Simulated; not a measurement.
**Band-structure calculation of KI (part 2 of 2)**

KI (I4/mmm, 2 atoms in the cell); DFT, HSE06, plane waves, PAW, no spin polarisation; cutoff 420 eV, 4×4×4 k-mesh, fixed occupations. The structure was built on a prototype by a generator. The geometry comes from this level: r2SCAN (a point of a series of strains). It belongs to a series of runs on one base structure; here: uniaxial_z strain +4.0%.

Geometry of the input (Å; fractional positions):
```
0.0000  3.5443  3.6864
3.5443  0.0000  3.6864
3.5443  3.5443  0.0000
K  0.0000  0.0000  0.0000
I  0.5000  0.5000  0.5000
```

## Output, continued
```
--- Stress (GPa, compression-positive) ---
        0.121310       0.000000      -0.000000
        0.000000       0.121310      -0.000000
       -0.000000      -0.000000      -0.602394
  P = ⅓ Tr σ = -0.1199 GPa (-1.199 kbar)
--- Band table (eV; the first three rows and the last of 13) ---
  k-point 0: bands = ["-43.8062", "-43.8054", "-43.8033", "-43.8031", "-43.8031", "-29.7138", "-11.8444", "-11.8439", "-11.8439", "-10.1236", "1.1779", "1.1781", "1.1781", "6.0209", "8.6769", "8.9084", "8.9084"]
  k-point 1: bands = ["-43.8062", "-43.8054", "-43.8032", "-43.8031", "-43.8031", "-29.7130", "-11.9104", "-11.8459", "-11.8433", "-9.9912", "0.4575", "1.0129", "1.0199", "7.1069", "8.7847", "9.3634", "9.5147"]
  k-point 2: bands = ["-43.8062", "-43.8054", "-43.8032", "-43.8031", "-43.8031", "-29.7122", "-11.9695", "-11.8475", "-11.8427", "-9.8635", "-0.1009", "0.8608", "0.8730", "7.6098", "9.8967", "10.1802", "10.4718"]
  k-point 12: bands = ["-43.8062", "-43.8053", "-43.8032", "-43.8031", "-43.8031", "-29.7118", "-11.8806", "-11.8574", "-11.8574", "-9.9877", "0.1748", "0.8513", "0.8513", "7.2044", "7.8931", "10.5445", "10.6985"]
```

## File bands.tsv
```
# k_distance	band_0	band_1	band_2	band_3	band_4	band_5	band_6	band_7	band_8	band_9	band_10	band_11	band_12	band_13	band_14	band_15	band_16
# fermi_ev = 1.178099
# lock_threshold_ev = 1e-6
# [0, 0, 0] at k_distance = 0.000000
# [0.5, 0, 0.5] at k_distance = 0.886383
# [0.625, 0.25, 0.625] at k_distance = 1.193785
# [0.375, 0.375, 0.75] at k_distance = 1.733150
# [0.5, 0.5, 0.5] at k_distance = 2.262087
# [0.5, 0.25, 0.75] at k_distance = 2.876891
# levels_relative_to = fermi_ev
# free_energy_ev = -9059.423106
# largest_residual_norms_ev = 3.151e-5 2.403e-5 2.820e-5 3.167e-5 1.733e-5 9.187e-5 3.922e-4 3.928e-4 3.969e-4 1.336e-4 8.129e-4 2.538e-3 1.856e-3 1.298e-3 1.258e-3 2.543e-3 1.364e-3
0.000000	-44.984335	-44.983505	-44.981364	-44.981184	-44.981184	-30.891899	-13.022508	-13.022028	-13.022028	-11.301653	-0.000239	0.000000	0.000000	4.842815	7.498784	7.730287	7.730287
0.886383	-44.984272	-44.983482	-44.981350	-44.981186	-44.981149	-30.889535	-13.061269	-13.041274	-13.036479	-11.150985	-0.979490	-0.414066	-0.353414	5.988942	6.720757	9.447266	9.691279
1.193785	-44.984278	-44.983473	-44.981340	-44.981176	-44.981156	-30.889644	-13.072360	-13.054598	-13.033216	-11.109263	-0.836128	-0.728026	-0.379361	6.627095	7.562195	8.589838	9.459738
1.733150	-44.984306	-44.983442	-44.981326	-44.981175	-44.981170	-30.889882	-13.079865	-13.052230	-13.029610	-11.104911	-0.852941	-0.734449	-0.344822	6.684797	7.630876	8.561937	9.399450
2.262087	-44.984301	-44.983472	-44.981338	-44.981184	-44.981149	-30.890258	-13.147589	-13.025607	-13.020802	-11.041617	-1.278999	-0.317320	-0.305131	6.431710	8.718586	9.002119	9.293745
2.876891	-44.984298	-44.983454	-44.981335	-44.981174	-44.981164	-30.889743	-13.069790	-13.048247	-13.047442	-11.098178	-0.718944	-0.694159	-0.599814	7.507345	7.576326	7.623279	9.253661
```

## File v_z.tsv
```
# z_ang	v_es[eV]	v_tot[eV]
# format = dft-planar-average/11
# xc	hse06
# density_cutoff_ev	1680
# datasets	K=:simpson_from_first_knot:soft:fock:shift=0	I=:simpson_from_first_knot:soft:fock:shift=0
# lattice	0.000000000	3.544283240	3.686408998
# lattice	3.544283240	0.000000000	3.686408998
# lattice	3.544283240	3.544283240	0.000000000
# sites	2
# site	19	0.000000000	0.000000000	0.000000000
# site	53	3.544283240	3.544283240	3.686408998
0.000000	1.483778e0	-4.388310e0
0.139233	1.585517e0	-4.269158e0
0.278465	1.885844e0	-3.918467e0
0.417698	2.366866e0	-3.364289e0
0.556930	2.989440e0	-2.660729e0
0.696163	3.682406e0	-1.895511e0
0.835396	4.340793e0	-1.186802e0
0.974628	4.846275e0	-6.496022e-1
1.113861	5.094054e0	-3.971421e-1
1.253093	5.026644e0	-5.183798e-1
1.392326	4.704777e0	-9.554131e-1
1.531559	4.280123e0	-1.533389e0
1.670791	3.907065e0	-2.087666e0
1.810024	3.687113e0	-2.502561e0
1.949256	3.649090e0	-2.724185e0
2.088489	3.762157e0	-2.767566e0
2.227722	3.951434e0	-2.700126e0
2.366954	4.121311e0	-2.610919e0
2.506187	4.188869e0	-2.572561e0
2.645419	4.121311e0	-2.610919e0
2.784652	3.951434e0	-2.700126e0
2.923884	3.762157e0	-2.767566e0
3.063117	3.649090e0	-2.724185e0
3.202350	3.687113e0	-2.502561e0
3.341582	3.907065e0	-2.087666e0
3.480815	4.280123e0	-1.533389e0
3.620047	4.704777e0	-9.554131e-1
3.759280	5.026644e0	-5.183798e-1
3.898513	5.094054e0	-3.971421e-1
4.037745	4.846275e0	-6.496022e-1
4.176978	4.340793e0	-1.186802e0
4.316210	3.682406e0	-1.895511e0
4.455443	2.989440e0	-2.660729e0
4.594676	2.366866e0	-3.364289e0
4.733908	1.885844e0	-3.918467e0
4.873141	1.585517e0	-4.269158e0
```

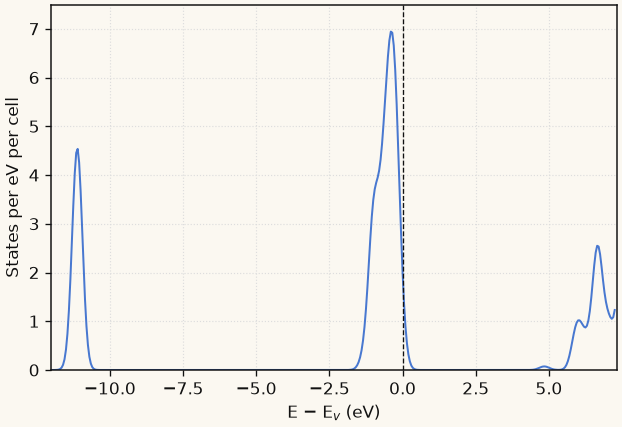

Density of states (the curve is built from the levels of the k mesh with Gaussians 0.4 eV wide, which also blur the band edges), with energies from the valence-band top. There is a gap of 4.84 eV on the k-point mesh. Small ripples come from the finite k-point mesh.

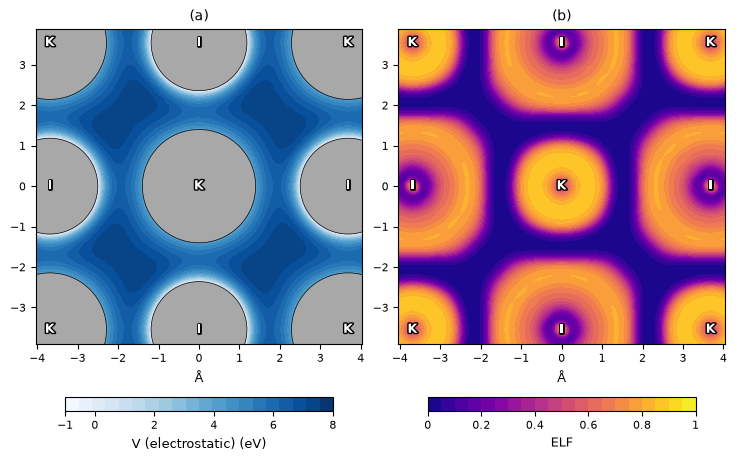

(a) electrostatic potential energy of an electron; (b) ELF on the (110) plane of the conventional cell. Grey discs, where drawn, cover atomic cores. Atoms in the plane: K and I. K–I (3.54 Å): the ELF peaks at about 0.80 in the valence shell of I, 1.3 Å from its nucleus, and drops to about 0.05 between the two atoms (two separate closed shells). The strong features right at K lie inside the PAW spheres (semicore, d or f shells) and say nothing about bonding. Outside the cores the potential energy rises away from the atoms and is highest about 2.1 Å from the nearest atoms; outside the discs it spans about 8 eV, and its zero is arbitrary. The fields are those of the smooth PAW valence density.

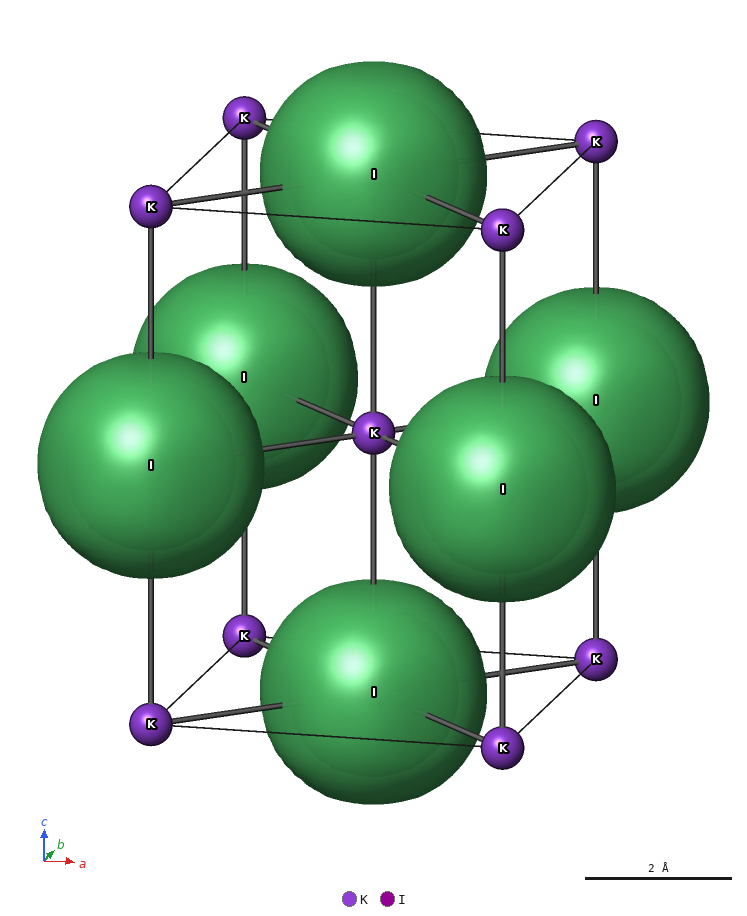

Isosurface of the electron localisation function at 0.75 (green), seen slightly off an axis. Core shells and regions of very low density are left out. Sticks mark near contacts. The outline is the cell set on symmetry axes. Values along the shortest contacts: K–I (3.54 Å): the ELF peaks at about 0.80 in the valence shell of I, 1.3 Å from its nucleus, and drops to about 0.05 between the two atoms, which marks a largely ionic contact.

Run time: the HSE06 single point behind this (2 atoms in its input) took 22 s of wall time on 4 threads (processor not recorded). Command: `dft run input.yaml --threads 4 --pin off --max-ram 3686MiB --backend cpu --events-out ev --progress --plain --runs-dir out`. The program was a development build.
